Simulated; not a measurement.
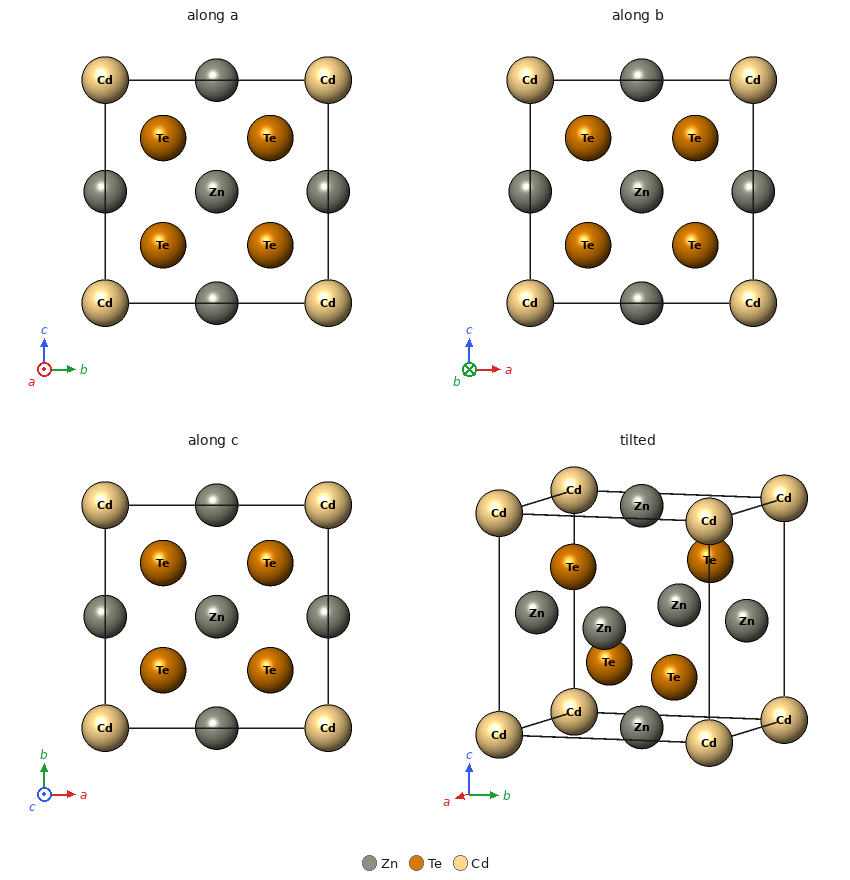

The structure above is drawn in spheres-only style and viewed along the a axis, along the b axis, along the c axis and slightly off an axis. The conventional unit cell is drawn as a box.

Lattice parameters: a = 6.2260 Å, b = 6.2260 Å, c = 6.2260 Å, α = 90.000°, β = 90.000°, γ = 90.000°.

Record the structure as a CIF in P1 with every atom of the cell, with free fractional coordinates to two decimals.

```cif
data_structure
_symmetry_space_group_name_H-M 'P 1'
_symmetry_Int_Tables_number 1
_cell_length_a 6.2260
_cell_length_b 6.2260
_cell_length_c 6.2260
_cell_angle_alpha 90.000
_cell_angle_beta 90.000
_cell_angle_gamma 90.000
_cell_volume 241.34
loop_
_atom_site_label
_atom_site_type_symbol
_atom_site_fract_x
_atom_site_fract_y
_atom_site_fract_z
_atom_site_occupancy
Zn1 Zn 0.00 0.50 0.50 1
Te1 Te 0.26 0.74 0.74 1
Zn2 Zn 0.50 0.00 0.50 1
Te2 Te 0.74 0.26 0.74 1
Zn3 Zn 0.50 0.50 0.00 1
Te3 Te 0.74 0.74 0.26 1
Cd1 Cd 0.00 0.00 0.00 1
Te4 Te 0.26 0.26 0.26 1
```

Starting structure: a structure type filled with these elements by a generator (whether the compound takes this form wasn't checked). Atoms and cell were optimised with the program, DFT, r2SCAN, plane waves, PAW.

The r2SCAN relaxation behind this (8 atoms in its input) took 45 s of wall time on 2 threads of AMD EPYC 7R13 (Zen 3), with a peak memory of 1.2 GiB. Command: `dft run input.yaml --threads 2 --pin off --max-ram 20275MiB --backend cpu --events-out ev --progress --plain --runs-dir out`. The host was shared with other jobs. The program was a development build.
